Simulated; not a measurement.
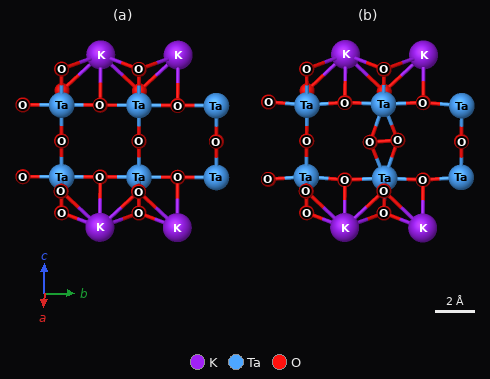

Left: perfect KTaO$_{3}$. Right: the same region with one point defect, after relaxing the atoms in a supercell of 40 sites. The picture is a ball-and-stick view of the atoms within 6.0 Å of one point, in a slice 3.4 Å thick across the line of sight, seen from a free direction.

Theory: DFT, PBEsol, PAW, plane waves. Set-up: plane-wave cutoff 420 eV; k-point mesh 1 × 1 × 1; mesh shifted by (0.25, 0.25, 0.25); collinear spin. Fermi-Dirac smearing of 0.01 eV. A uniform background neutralises the charged cell. The axes drawn are those of the host's conventional cell.

Question: Which defect is it?

Answer: An extra oxygen atom is put between the host's atoms (an interstitial).

The charge state of the cell is +1.

Question: What does the relaxation do around it?

Answer: The O atom starts at a place that has, in the undisturbed host, about 2 K at 1.99 to 2.00 Å, 4 O at 1.99 Å around it and ends with 1 O at 1.42 Å. Of the host's atoms, an oxygen atom moves furthest from its site, by 0.71 Å. The O atom itself moves about 1.27 Å from where it was put, the exact value depending on how a shift of the host is counted. The cell's net moment is 1.00 μB.

Limits of the set-up: the periodic images lie only 8.0 Å apart, so the values are limited by the cell's size; the cell is charged, on a uniform background, and energies carry no finite-size correction.

The PBEsol relaxation behind this (41 atoms in its input) took 3.1 min of wall time on 7 threads of Arm Neoverse V2. Launch command: `dft run in.yaml --threads 7 --pin off --max-ram 13300MiB --runs-dir r --events-out ev --progress --plain`. The machine was shared, so the time is rough. The program was a development build.
